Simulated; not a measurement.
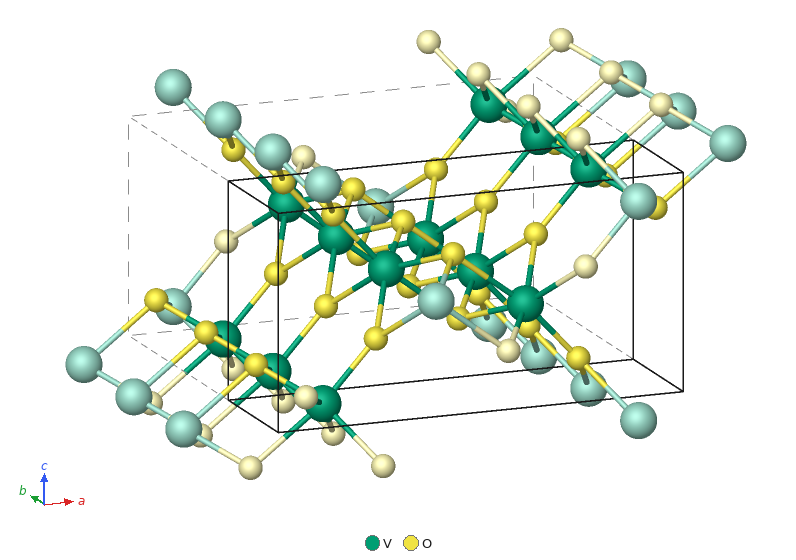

We look at a ball-and-stick model of the crystal slightly off an axis. 1×3×1 cells are drawn; the solid outline is the conventional unit cell. The first bonded neighbours in the surrounding cells are also shown, in fainter colours. Cell: a = 9.514 Å, b = 2.969 Å, c = 4.954 Å, α = 90.00°, β = 90.00°, γ = 90.00°.

- The structure is one of VO₂.
- Space group: Pnma (No. 62). Lattice: primitive orthorhombic.
- The cell holds 12 atoms (4 V, 8 O), Z = 4.
- V is coordinated by six O in a distorted octahedral arrangement at about 1.8 to 2.1 Å. Each O atom is coordinated by three V at about 1.8 to 2.1 Å. Some metal-metal contacts may not be counted.
- The bonds build a three-dimensional framework.

The cell started as a structure as deposited in the Crystallography Open Database. The cell was then strained or its atoms displaced on purpose. The atoms were relaxed in a fixed cell with the program, DFT, PBE, plane-wave PAW, scalar-relativistic.

At this level of theory the cell isn't at rest (stretched, at -6 GPa), so its distances can differ from those at equilibrium, the more so the softer the solid.

Run time: the run behind this (12 atoms in its input) took 3.5 min (wall time) on 4 threads of Arm Neoverse V1, with a peak memory of 1.8 GiB. Launch command: `dft run input.yaml --threads 4 --pin off --max-ram 8192MiB --backend cpu --events-out ev --progress --plain --runs-dir out`. The host was shared, and the program was a development build.
